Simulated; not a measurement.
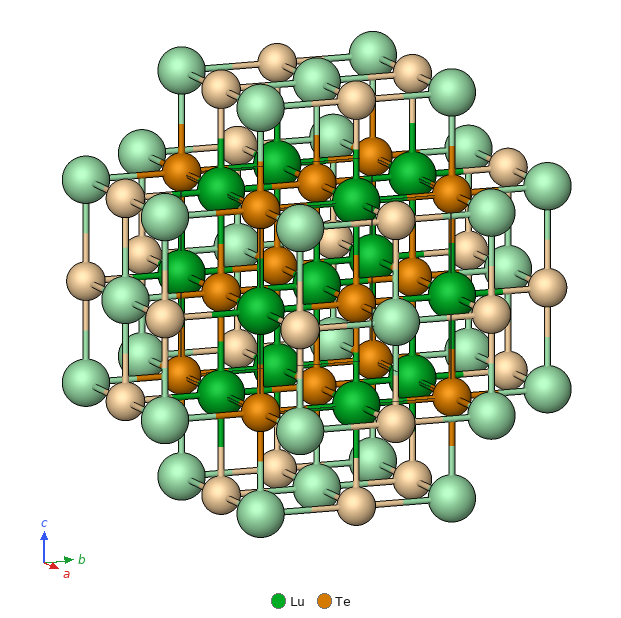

This ball-and-stick model is shown slightly off an axis. The lines enclose the conventional unit cell; boundary atoms appear with their images. Every bond is drawn to its end, so some atoms lie outside the box, in fainter colours.

LuTe, rock salt (NaCl type), space group Fm-3m (No. 225), a = 6.046 Å, b = 6.046 Å, c = 6.046 Å, α = 90.00°, β = 90.00°, γ = 90.00°. The initial geometry was a structure type known for this compound. Earlier steps of the study may have refined or changed the cell and positions. It was the input of a calculation with the program.

This one geometry was computed with an electronic-structure code (DFT, plane waves, PAW) at five levels of theory: r2SCAN, PBE, PBEsol, LDA and PBE with spin-orbit coupling.

Q: Which level gives the highest pressure at this volume, and what does that say about its equilibrium volume?

A: Highest: PBE (0.0 GPa) and PBE with spin-orbit coupling (-0.1 GPa), which points to the largest equilibrium volume. Lowest, with the smallest volume: LDA (-5.2 GPa). Levels within 0.5 GPa of each other can't be told apart.

Q: How does the band gap change with the level of theory?

A: All levels give a metal.

Q: Collect the results in a table.

A:
| level | cutoff (eV) | k-mesh of the run's cell | gap (eV) | pressure (GPa) |
| --- | --- | --- | --- | --- |
| r2SCAN | 500 | 10×10×10 | metal | -1.0 |
| PBE | 420 | 10×10×10 | metal | 0.0 |
| PBEsol | 420 | 10×10×10 | metal | -3.1 |
| LDA | 420 | 10×10×10 | metal | -5.2 |
| PBE with spin-orbit coupling | 420 | 10×10×10 | metal | -0.1 |

Gaps are taken on the k-mesh, the band path or extra points of each run.

Wall time of the runs with 2 atoms in the input: PBE single point, 1.1 s; PBEsol single point, 1.5 s; LDA single point, 1.6 s; r2SCAN single point, 3.2 s; PBE single point with spin-orbit coupling, 9.4 s. They ran on 2 threads of Intel Xeon 6975P-C (Granite Rapids). Launch command: `dft run input.yaml --threads 2 --pin off --max-ram 3072MiB --backend cpu --events-out ev --progress --plain --runs-dir out`. Each time covers all that its run computed. The hosts were shared, and the program was a development build.
